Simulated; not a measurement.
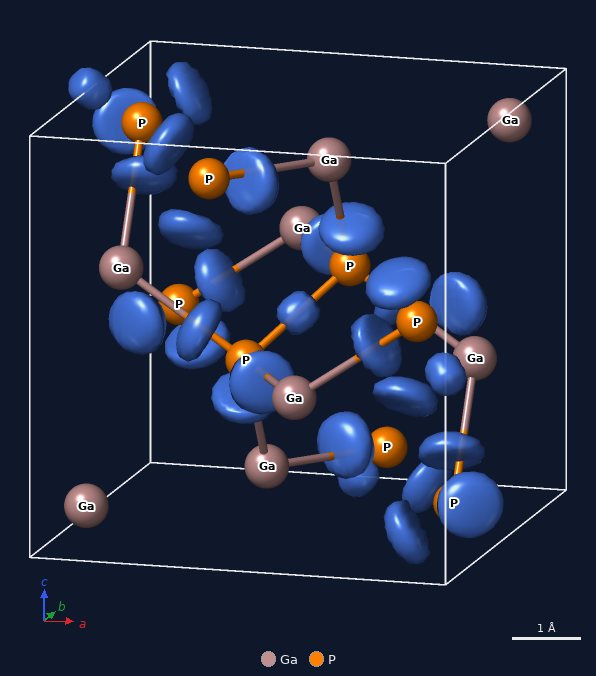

*GaP. Isosurface of the electron localisation function at 0.85 (blue), seen slightly off an axis. Only the valence region is drawn (cores and ρ < 0.01 e/Å³ removed). Sticks mark near contacts.*

Space group Pa-3; a generated structure, not necessarily the stable one; computed pressure about 12 GPa in this cell.

All numbers below come from DFT r2SCAN, scalar-relativistic, plane waves, PAW.

In a PAW calculation such maps are meaningful between the atoms, not at the nuclei.

Question: What do the ELF domains correspond to?

Answer: The ELF exceeds this value in four regions between bonded P–P atoms and 24 lobes of the valence shell of P pointing towards Ga (polar bonds), counted in one cell of 16 atoms. Any copies at cell faces, edges or corners count once. Along the contacts the grid gives the following. P–P (2.16 Å): the ELF peaks at about 0.90 between the atoms. Ga–P (2.32 Å): the ELF peaks at about 0.90 in the valence shell of P, 0.9 Å from its nucleus, and is about 0.75 at the midpoint.

Question: Does the calculation make it a metal, or give it a gap?

Answer: It has no gap at the Fermi level at this level of theory.

Timing: the r2SCAN cell relaxation behind this (16 atoms in its input) took 2.3 min of wall time on 4 threads of Arm Neoverse V1, with a peak memory of 1.7 GiB. The command was `dft run input.yaml --threads 4 --pin off --max-ram 10240MiB --backend cpu --events-out ev --progress --plain --runs-dir out`. The host was shared with other jobs. The program was a development build.
